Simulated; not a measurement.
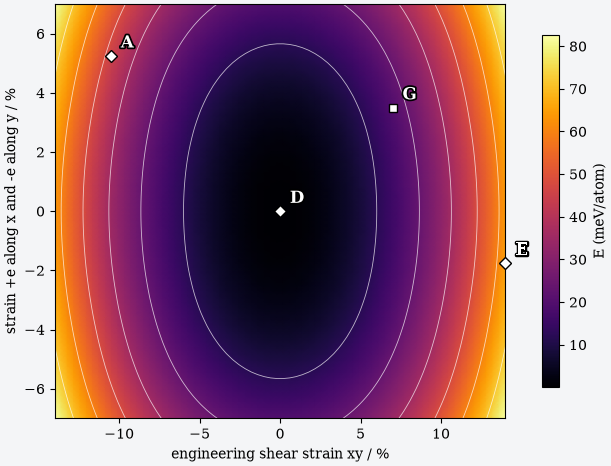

ThPb3 (Pm-3m, No. 221; 4 atoms in the cell). The energy is mapped over two homogeneous strains (x, y and z along the cube axes). Coordinates scanned: (1) engineering shear strain xy; (2) strain +e along x and -e along y. Nothing is relaxed (symmetry fixes all fractional coordinates). Grid: 9 × 9 points; 25 points were computed and 56 follow by symmetry. Points are written as (first, second). Energies: meV/atom, counted from the lowest grid point. These are results of DFT PBEsol, scalar-relativistic, plane waves, PAW, not measurements. Settings: cutoff 420 eV, k-mesh 8×8×8, gaussian smearing 0.15 eV, no spin polarisation.

In the figure: a smooth colour map with a few white contour lines, lettered points. Between grid points the surface is interpolated.

Q: What kind of point is each of A, D, G: minimum, saddle, maximum or slope?

A: A: on a slope; D: minimum; G: on a slope. (In these two coordinates alone; a stationary point may lie a little off the grid point.)

Q: Which space group has the cell at each letter?

A: A: P2/m; D: Pm-3m; E: P2/m; G: P2/m.

Q: Rank the lettered points by energy, lowest first.

A: D (0 meV/atom), G (20 meV/atom), A (45 meV/atom), E (65 meV/atom).

The run behind this (4 atoms in its input) took 2.8 min on 4 threads of Arm Neoverse V2. Launch command: `dft run input.yaml --threads 4 --pin off --max-ram 10240MiB --backend cpu --events-out ev --progress --plain --runs-dir out`. The host was shared, and the program was a development build.
